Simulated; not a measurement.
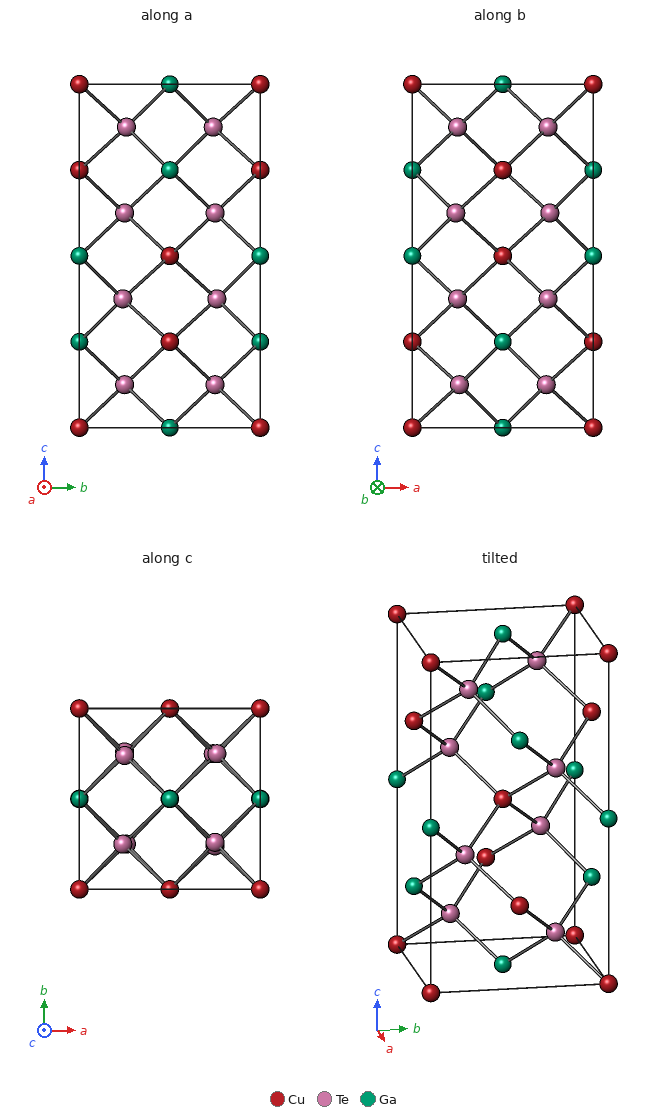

Ball-and-stick drawing of the structure, looking along the a axis, along the b axis, along the c axis and slightly off an axis. The conventional unit cell is outlined; an atom on or near a face, edge or corner is repeated at each equivalent position.

Lattice parameters: a = 6.1457 Å, b = 6.1457 Å, c = 11.6697 Å, α = 90.000°, β = 90.000°, γ = 90.000°.

> Write the structure as a CIF in P1 with every atom of the cell, with free fractional coordinates to two decimals.

```cif
data_structure
_symmetry_space_group_name_H-M 'P 1'
_symmetry_Int_Tables_number 1
_cell_length_a 6.1457
_cell_length_b 6.1457
_cell_length_c 11.6697
_cell_angle_alpha 90.000
_cell_angle_beta 90.000
_cell_angle_gamma 90.000
_cell_volume 440.75
loop_
_atom_site_label
_atom_site_type_symbol
_atom_site_fract_x
_atom_site_fract_y
_atom_site_fract_z
_atom_site_occupancy
Cu1 Cu 0.00 0.00 0.00 1
Cu2 Cu 0.50 0.00 0.75 1
Te1 Te 0.76 0.75 0.6250 1
Te2 Te 0.25 0.74 0.8750 1
Te3 Te 0.24 0.25 0.6250 1
Te4 Te 0.75 0.26 0.8750 1
Ga1 Ga 0.50 0.50 0.00 1
Ga2 Ga 0.00 0.50 0.75 1
Cu3 Cu 0.50 0.50 0.50 1
Cu4 Cu 0.00 0.50 0.25 1
Te5 Te 0.26 0.25 0.1250 1
Te6 Te 0.75 0.24 0.3750 1
Te7 Te 0.74 0.75 0.1250 1
Te8 Te 0.25 0.76 0.3750 1
Ga3 Ga 0.00 0.00 0.50 1
Ga4 Ga 0.50 0.00 0.25 1
```

Where the cell comes from: a generated cell, made by putting these elements into a known structure type (the compound may or may not exist in this form). No relaxation was applied. A calculation with the program used it as input.

At this level of theory the cell isn't at rest (force components up to 1.0 eV/Å), so its distances can differ from those at equilibrium, the more so the softer the solid.

Cost: the run behind this (8 atoms in its input) took 4.9 min (wall time) on one thread (processor not recorded). The program was a development build.
